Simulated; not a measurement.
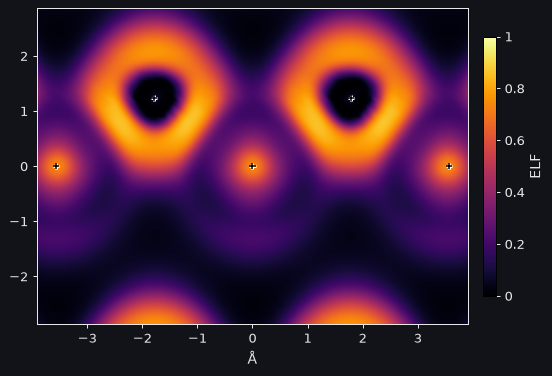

The electron localisation function on a plane through atoms (crosses mark nuclei in the plane).

Method: DFT PBE, scalar-relativistic, plane waves, PAW.

Candidates:
A. GdIn₃, a = 6.61 Å, b = 6.61 Å, c = 4.67 Å, α = 90.00°, β = 90.00°, γ = 90.00°. Space group Pm-3m; started from the AuCu3 prototype, which need not be the ambient phase; spin-polarised.
B. WO₃, a = 3.83 Å, b = 3.83 Å, c = 3.83 Å, α = 90.00°, β = 90.00°, γ = 90.00°. Space group Pm-3m; started from the ReO3 prototype, which need not be the ambient phase.
C. NiP, a = 3.56 Å, b = 3.56 Å, c = 5.04 Å, α = 90.00°, β = 90.00°, γ = 90.00°. Space group Imm2; started from the zincblende prototype, which need not be the ambient phase; changed on purpose from its base cell (atom 1 (Ni) moved 0.02 A along y); the program warned that a starting moment wasn't kept; spin-polarised, but the moments vanished.

> Which candidate gave the map?

Candidate C: NiP on the (100) plane of the conventional cell, which holds Ni and P. Ni–P (2.17 Å): the ELF peaks at about 0.85 in the valence shell of P, 0.8 Å from its nucleus, and is about 0.55 at the midpoint.

Timing: 3 timed runs behind this (inputs of 2 to 8 atoms) took 15 s to 4.4 min of wall time each, on 2 threads of Arm Neoverse V2. Launch command: `dft run input.yaml --threads 2 --pin off --max-ram 2662MiB --backend cpu --events-out ev --progress --plain --runs-dir out`. The hosts were shared with other jobs. The program was a development build.
